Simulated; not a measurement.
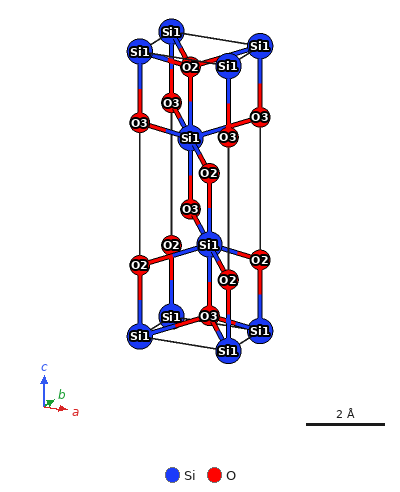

**Figure 1.** The structure (ball-and-stick view of the cell 3 times as large as that of the calculation, set on its symmetry axes, seen slightly off an axis; atoms are numbered from 1 in the order of the input).

## Band-structure calculation of SiO₂

SiO₂ (R-3m, 3 atoms in the cell), computed with DFT, PBE, plane waves, PAW, no spin polarisation.

The structure was built on a prototype by a generator. The geometry comes from this level: r2SCAN (a point of a series of strains). It belongs to a series of runs on one base structure; here: shear_111 strain -5.5%. Figures and captions count atoms from 1; the log counts them from 0 in places.

Input:
```yaml
crystal:
  lattice:
    - [-0.0824157557, 2.1817533558, 2.1817533558]
    - [2.1817533558, -0.0824157557, 2.1817533558]
    - [2.1817533558, 2.1817533558, -0.0824157557]
  atoms:
    - { symbol: Si, position: [0.0, 0.0, 0.0] }
    - { symbol: O, position: [0.2497239304, 0.2497239304, 0.2497239304] }
    - { symbol: O, position: [0.7502760696, 0.7502760696, 0.7502760696] }
kpoints:
  mp_grid: { grid: [10, 10, 10] }
  band_path:
    path:
      - [0.0, 0.0, 0.0]
      - [0.5, 0.0, 0.5]
      - [0.625, 0.25, 0.625]
      - [0.375, 0.375, 0.75]
      - [0.5, 0.5, 0.5]
      - [0.5, 0.25, 0.75]
    npoints: 1
hamiltonian:
  xc: pbe
scf:
  occupations: { method: fermi_dirac, width: 0.02 }
  n_extra_bands: 4
output:
  forces: true
  stress: true
  eigenvalues: true
```

Machine: 4 threads of an Arm (aarch64) CPU, shared host.

The program's output:
```
scf.n_extra_bands = 4 over 8 filled bands (N_el = 16.0): the run solves 12 bands
Engine: dft, aarch64-unknown-linux-gnu
Pseudopotentials: kind: paw
Pseudopotential: Si, paw, valence charge 4, recommended cutoff 420 eV (normal), Si.paw
Pseudopotential: O, paw, valence charge 6, recommended cutoff 420 eV (normal), O.paw
Functional definition: PBE
  parameter kappa = 0.804
  parameter beta = 0.06672455060314922
  exchange = pbe_x(kappa = kappa, mu = beta*pi^2/3)
  correlation = pbe_c(beta = beta)
Crystal: 3 atoms, lattice volume = 21.947 Å³
Basis set: ecut = 420 eV, 435 PW (Γ), exchange–correlation on 48×48×48 points (8 copies of the dense FFT grid, shifted against one another)
Bands: 12, of which v1, the nominal top of the filled ones, is band 8 counted from 1 (7 counted from 0)
Symmetry: 12 space group operations
Space group: R-3m (ITA 166), of the structure as read, at distance tolerance 2.8e-5 Å
k-points: 116 of 1000
Non-local potential: Si, projectors of the file, l = 0: 2, l = 1: 2, l = 2: 2
Non-local potential: O, projectors of the file, l = 0: 2, l = 1: 2, l = 2: 1
PAW form: soft (Blöchl's): semilocal exchange-correlation on the pseudo side does not see the compensation charge
PAW one-centre angular grid: Si, 110 points (default); XC on 64 Gauss nodes
PAW one-centre angular grid: O, 110 points (default); XC on 64 Gauss nodes
Initial density: superposition of atomic densities (neutral atoms: chi_scale 0, normalization atom), corrected by the library's trained network
Initial wavefunctions: pseudopotential atomic-orbital guess
Functional: x = pbe(κ = 0.804, μ = 0.2195149727645171), c = pbe(β = 0.06672455060314922)
SCF iter   1: F=—  HF=-1770.116869 eV  |F-HF|=—  |Δ(HF+E_count)|=         —  Δρ=8.58e-3  dr2=1.32e-2  ethr=1.77e-3  ⟨swp⟩=6.3  Hψ=9326  notcnv=0
preconditioner: auto → none  [insulator: Δε(μ)=2.355 eV  Ē_g=17.661 eV  σ=0.020 eV  W_gap=1.00  n_scr=8 (ndim 8)  ℏωp=31.7 eV  f_vac=0.006  D(μ)=0.00/eV (n_scr^D=0)  ε∞_Penn≈4.2]
SCF iter   2: F=—  HF=-1770.113117 eV  |F-HF|=—  |Δ(HF+E_count)|=   3.75e-3  Δρ=2.18e-3  dr2=7.98e-4  ethr=8.22e-5  ⟨swp⟩=2.2  Hψ=2934  notcnv=0
SCF iter   3: F=—  HF=-1770.113033 eV  |F-HF|=—  |Δ(HF+E_count)|=   8.42e-5  Δρ=5.27e-4  dr2=2.17e-5  ethr=4.99e-6  ⟨swp⟩=2.5  Hψ=2597  notcnv=0
SCF iter   4: F=—  HF=-1770.113088 eV  |F-HF|=—  |Δ(HF+E_count)|=   5.54e-5  Δρ=5.61e-5  dr2=1.78e-7  ethr=1.35e-7  ⟨swp⟩=2.5  Hψ=2391  notcnv=0
iter 5 did not close the SCF: its close was put off for the readings that it lacked (scf_convergence_deferred on its scf_iter line)
SCF iter   5: F=-1770.113088 eV  HF=-1770.113088 eV  |F-HF|=3.41e-9  |Δ(HF+E_count)|=   3.85e-7  Δρ=6.77e-6  dr2=6.89e-9  ethr=1.11e-9  ⟨swp⟩=2.1  Hψ=2296  notcnv=0
SCF iter   6: F=-1770.113088 eV  HF=-1770.113088 eV  |F-HF|=1.25e-10  |Δ(HF+E_count)|=   1.59e-9  Δρ=9.49e-7  dr2=1.25e-10  ethr=4.30e-11  ⟨swp⟩=1.9  Hψ=4419  notcnv=0
SCF 1 converged in 6 iterations: F = -1770.113088 eV  dr2 = 1.25e-10
  greatest PAW one-centre occupation: 0.875 electrons in one spin orbital (limit 2), on the O atom at site 2 (counted from 0), in its partial waves of l = 0
```

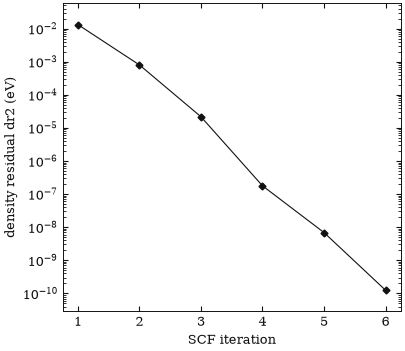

**Figure 2.** Convergence of the self-consistent field: density residual dr2 against the SCF iteration. The residual falls at every step.

```
NSCF: frozen V_eff on 6 k-points
SCF converged after 6 iterations
Free energy (F): -1770.113088 eV
Harris-Foulkes:  -1770.113088 eV  (|F-HF|=1.25e-10)
Internal energy: -1770.113088 eV  (E = F + TS)
E sigma→0 (E₀):  -1770.113088 eV
Fermi energy:    14.146213 eV
--- Per-component energies (eV) ---
  E_band       = 65.374380
  E_kinetic    = 410.521296
  E_local      = -566.189601  (includes V_loc(G=0)·N_el)
  E_nonlocal   = 117.673135
  E_hartree    = 210.109729
  E_xc         = -206.835047
  E_vxc        = -241.110715  (∫ρ·V_xc dr)
  E_paw        = -830.265664  (= ΣΔE_a)
  E_vpaw       = -75.744330  (= ΣTr[D̂ρ^β])
  E_aug_tail   = 0.004940  (compensation charges beyond the density's cutoff)
  E_ewald      = -905.131877
  E_smearing   = -0.000000  (= −TS)
  E_closure    = 0.000000  (closes the sum)
  Σ components = -1770.113088   (vs F -1770.113088, Δ=0.00e0)
--- Forces (eV/Å), atoms counted from 1 ---
  atom   1  Si     0.00000000    -0.00000000     0.00000000
  atom   2  O      0.03191596     0.03191596     0.03191596
  atom   3  O     -0.03191596    -0.03191596    -0.03191596
  max |Σ_I F_I| component: 6.94e-18 eV/Å
--- Stress (GPa, compression-positive) ---
       30.118828      -2.496528      -2.496528
       -2.496528      30.118828      -2.496528
       -2.496528      -2.496528      30.118828
  P = ⅓ Tr σ = 30.1188 GPa (301.188 kbar)
--- Band table (eV; the first three rows and the last of 116) ---
  k-point 0: bands = ["-10.6477", "-3.1189", "6.6997", "6.6997", "6.9987", "10.2439", "10.8960", "10.8960", "16.1383", "18.6809", "18.6809", "20.3029"]
  k-point 1: bands = ["-10.4977", "-3.3425", "6.6500", "6.7276", "6.9768", "9.9996", "10.4852", "10.6811", "16.7597", "18.8831", "18.9434", "20.5072"]
  k-point 2: bands = ["-10.0547", "-3.9793", "6.4608", "6.8265", "7.0061", "9.2540", "9.8307", "10.1146", "17.9041", "19.6593", "19.7108", "21.2001"]
  k-point 115: bands = ["-7.1478", "-6.9500", "5.1019", "7.2204", "7.2204", "7.5664", "8.1813", "8.1813", "20.0429", "23.7009", "23.8044", "23.8044"]
```

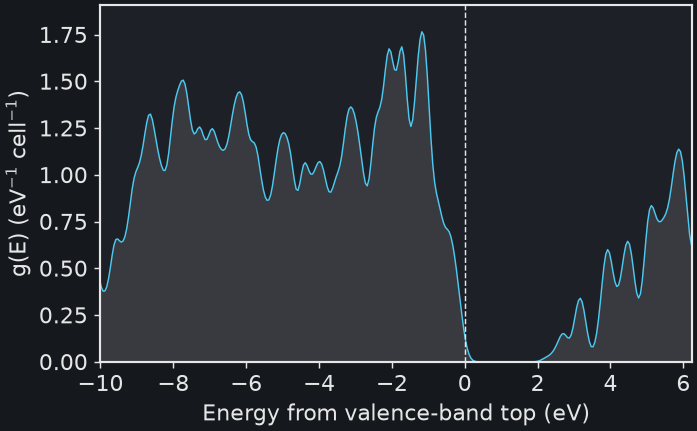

**Figure 3.** Density of states (the curve is built from the levels of the k mesh with Gaussians 0.3 eV wide, which also blur the band edges), with energies from the valence-band top. There is a gap of 2.24 eV on the k-point mesh. Small ripples come from the finite k-point mesh.

Results in brief:

| quantity | value |
| --- | --- |
| outcome | converged |
| space group (tolerance 0.01 Å) | R-3m (166) |
| electrons treated | 16 |
| free energy | −1770.1131 eV |
| Fermi energy | 14.146 eV |
| gap on the k-point mesh | 2.24 eV |
| pressure | 30.12 GPa |
| largest force (length of the vector) | 0.055 eV/Å |
| wall time | 0.62 s (CPU time 2 s) |
| peak memory | 0.3 GiB |

Remarks:

The cell is under a pressure of 30 GPa at this level, so it is not at its volume of zero pressure.
